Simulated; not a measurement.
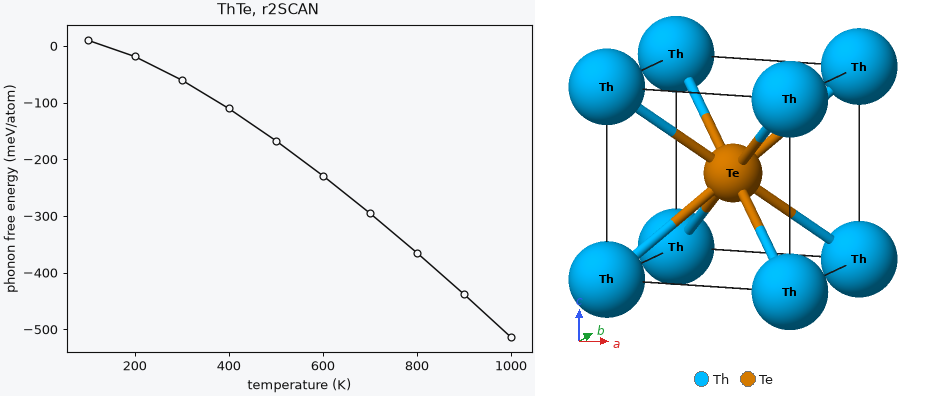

The figure shows the phonon free energy against temperature for ThTe, space group Pm-3m (No. 221) (cell built by us, not taken from a database). The conventional cell is drawn beside the plot.

Structure:
```yaml
crystal:
  lattice:
    - [3.86144, 0.00000, 0.00000]
    - [0.00000, 3.86144, 0.00000]
    - [0.00000, 0.00000, 3.86144]
  atoms:
    - { symbol: Th, position: [0.00000, 0.00000, 0.00000] }
    - { symbol: Te, position: [0.50000, 0.50000, 0.50000] }
```

Calculation: plane-wave density functional theory, PAW datasets, Gaussian smearing 0.15 eV: harmonic lattice thermodynamics at fixed volume from displacements in the supercell given; kB is Boltzmann's constant. Level: r2SCAN, no spin polarisation.

```
            setting      value
            PAW set     soft_2
        wave cutoff     500 eV
k mesh of unit cell   10×10×10
          supercell  (2, 2, 2)
```

From this curve and the settings, what does the calculation give for the phonon entropy and phonon heat capacity at the same points?

The phonon entropy rises from 2.300 kB/atom at temperature 100 K to 8.965 kB/atom at 1000 K. The phonon heat capacity rises from 2.538 kB/atom at temperature 100 K to 2.994 kB/atom at 1000 K.

| temperature (K) | phonon entropy (kB/atom) | phonon heat capacity (kB/atom) |
| --- | --- | --- |
| 100 | 2.300 | 2.538 |
| 200 | 4.198 | 2.874 |
| 300 | 5.379 | 2.943 |
| 400 | 6.230 | 2.968 |
| 500 | 6.893 | 2.979 |
| 600 | 7.437 | 2.985 |
| 700 | 7.898 | 2.989 |
| 800 | 8.297 | 2.992 |
| 900 | 8.649 | 2.993 |
| 1000 | 8.965 | 2.994 |

The r2SCAN phonon run behind this took 2.8 min of wall time on 4 threads of Arm Neoverse V1, with a peak memory of 3.8 GiB. The command was `dft run input.yaml --threads 4 --pin off --max-ram 8192MiB --backend cpu --events-out ev --progress --plain --runs-dir out`. The host was shared, so the time is rough. The program was a development build.
